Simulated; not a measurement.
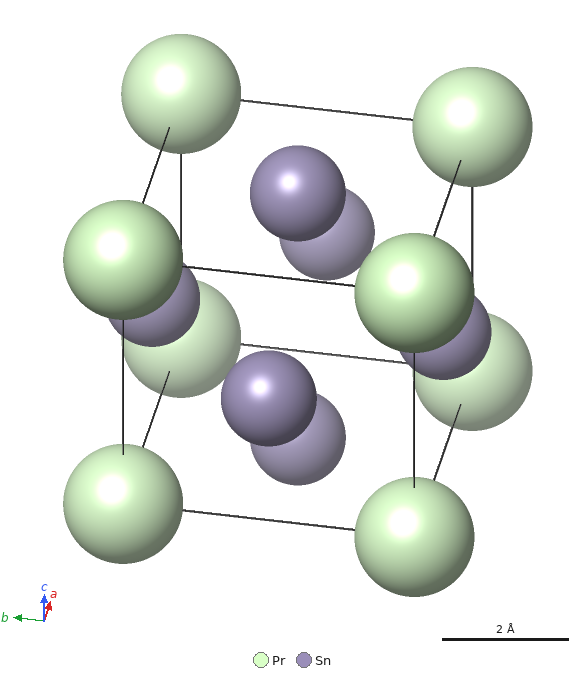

A spheres-only rendering, viewed from a general direction. The conventional unit cell is outlined; an atom on or near a face, edge or corner is repeated at each equivalent position.

Cell constants: a = 4.75 Å, b = 4.75 Å, c = 4.75 Å, α = 90.00°, β = 90.00°, γ = 90.00°.

Formula?

PrSn₃. The cell holds 1 Pr, 3 Sn, counting shared atoms by their share.

Space group?

Pm-3m (No. 221), with Pr on 1a and Sn on 3c.

Name the structure type.

Cu₃Au (L1₂) type.

Provenance: a structure type known for this compound. The cell was then set to another volume. It went into a calculation with the program.

Run time: the PBE single point with spin-orbit coupling behind this took 3.2 min on 4 threads of Intel Xeon 6975P-C (Granite Rapids). Shared host; development build.
